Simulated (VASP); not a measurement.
## Energy of BeTe along an even scaling of the cell

System: BeTe (2 atoms in the cell).
Method: Kohn-Sham DFT of a periodic cell, PBE, VASP PAW PBE potentials, recommended, no spin polarisation (VASP 6.6.1).

The 7 runs differ only in the geometry, by an even scaling of the cell at fixed fractional positions. The structure was built on a prototype by a generator; it need not be a known phase.

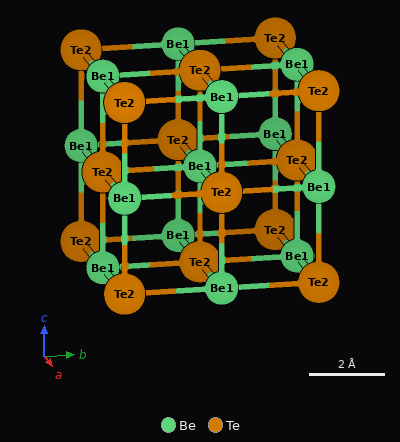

Figure 1. The structure of run 4 (ball-and-stick view of the cell 4 times as large as that of the calculation, set on its symmetry axes, seen slightly off an axis; atoms are numbered from 1 in the order of the input).

### INCAR of run 4
```
SYSTEM = BeTe
PREC     = Accurate       ! precision mode
ENCUT    = 520            ! plane-wave cutoff, eV
EDIFF    = 1E-7           ! SCF threshold, eV
ISMEAR   = -1             ! smearing method
SIGMA    = 0.05           ! smearing width, eV
LREAL    = .False.        ! projectors in reciprocal space
LASPH    = .True.         ! aspherical terms in the spheres
NELM     = 60             ! most SCF steps
ALGO     = Normal         ! electronic algorithm
ISIF     = 2              ! what is computed and relaxed
LWAVE    = .False.        ! write WAVECAR
LCHARG   = .False.        ! write CHGCAR
GGA      = PE             ! functional
NBANDS   = 11             ! bands
```

### KPOINTS of run 4
```
Automatic mesh
0
Gamma
  9 9 9
  0 0 0
```

### POSCAR of run 4
```
BeTe
1.0
    0.0000000000      2.6803100000      2.6803100000
    2.6803100000      0.0000000000      2.6803100000
    2.6803100000      2.6803100000      0.0000000000
Be Te
1 1
Direct
    0.5000000000      0.5000000000      0.5000000000
    0.0000000000      0.0000000000      0.0000000000
```

Command:
```bash
cat potpaw_PBE.64/Be/POTCAR potpaw_PBE.64/Te/POTCAR > POTCAR
mpirun -np 1 vasp_std > vasp.out
```

Run 2 has the same physical settings and fractional positions; its lattice vectors (Å) are:
```
   0.000000    2.644085    2.644085
   2.644085    0.000000    2.644085
   2.644085    2.644085    0.000000
```

### Results, with one run withheld

```csv
run,volume per atom (Å³),"free energy per atom, from the lowest run given (meV)",pressure (GPa)
1,18.100,15.96,4.69
2,18.485,?,?
3,18.870,1.61,1.39
4,19.256,0.00,−0.02
5,19.641,1.61,−1.30
6,20.026,6.14,−2.44
7,20.411,13.29,−3.49
```

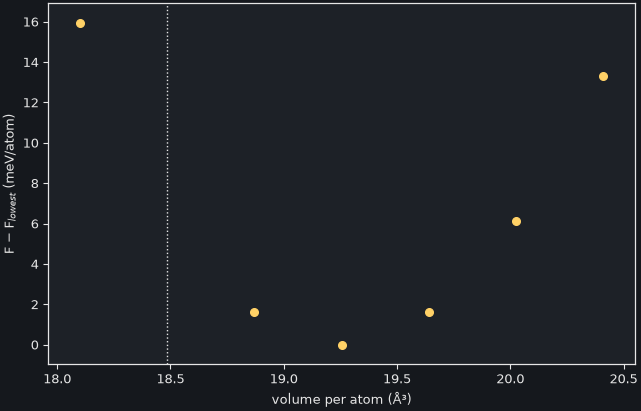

Figure 2. Free energy per atom of the runs given; the dotted line marks run 2.

Fit the runs given and predict run 2.

A cubic polynomial in V^(−2/3) (the Birch–Murnaghan form), fitted to the 6 runs given, misses them by under 0.01 meV per atom. With x = V^(−2/3) − 0.13870 Å⁻², it reads F = 0.12687 − 495.49 x + 4.6774e+05 x² + 2.5088e+05 x³ (meV per atom). At run 2 it gives 6.80 meV per atom, and the run itself gives 6.80. The slope of the fit gives a pressure −dF/dV of 2.96 GPa there, and the run prints 2.95 GPa. The fit has its minimum at 19.249 Å³ per atom, where V d²F/dV² gives 67.1 GPa: the bulk modulus at this level, since symmetry fixes the shape and the positions.

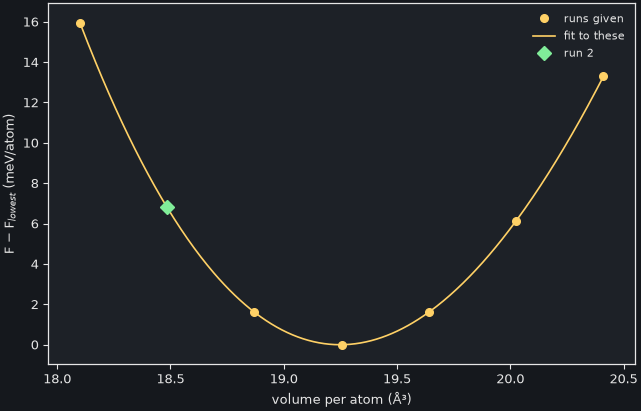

Figure 3. The fit and the withheld run.

### OSZICAR and lines of OUTCAR (run 2)
```
N       E                     dE             d eps       ncg     rms          rms(c)
DAV:   1     0.137739500581E+02    0.13774E+02   -0.30742E+03   770   0.572E+02
DAV:   2    -0.586615492796E+01   -0.19640E+02   -0.19096E+02  1059   0.926E+01
DAV:   3    -0.659307020071E+01   -0.72692E+00   -0.71092E+00   971   0.151E+01
DAV:   4    -0.659858960079E+01   -0.55194E-02   -0.55178E-02   906   0.171E+00
DAV:   5    -0.659864969366E+01   -0.60093E-04   -0.60092E-04   951   0.172E-01    0.573E+00
DAV:   6    -0.659515833484E+01    0.34914E-02   -0.65105E-03   875   0.357E-01    0.345E+00
DAV:   7    -0.659623678397E+01   -0.10784E-02   -0.65330E-03   857   0.455E-01    0.129E-01
DAV:   8    -0.659625564049E+01   -0.18857E-04   -0.59866E-04   860   0.134E-01    0.451E-02
DAV:   9    -0.659627574994E+01   -0.20109E-04   -0.34820E-05   904   0.383E-02    0.107E-02
DAV:  10    -0.659627828051E+01   -0.25306E-05   -0.49883E-06   876   0.123E-02    0.450E-03
DAV:  11    -0.659627851778E+01   -0.23727E-06   -0.17095E-07   884   0.277E-03    0.151E-03
DAV:  12    -0.659627861407E+01   -0.96289E-07   -0.39499E-08   541   0.123E-03
   1 F= -.65962786E+01 E0= -.65939746E+01  d E =-.460798E-02
[... from OUTCAR:]
  free energy    TOTEN  =        -6.59627861 eV
  energy without entropy =       -6.59167063  energy(sigma->0) =       -6.59397462
 E-fermi :   7.7303     XC(G=0): -10.1265     alpha+bet :-13.1383
  free  energy   TOTEN  =        -6.5962786141 eV
  energy  without entropy=       -6.5916706344  energy(sigma->0) =       -6.59397462
```

Wall time of the runs with 2 atoms in the input: PBE single point, 28 s; PBE equation of state (6 runs), 21 to 30 s each. They ran on one MPI rank of Intel Xeon Platinum 8175M (Skylake/Cascade Lake). The times give a sense of scale, and aren't a controlled comparison. The hosts were shared, so the times are rough.
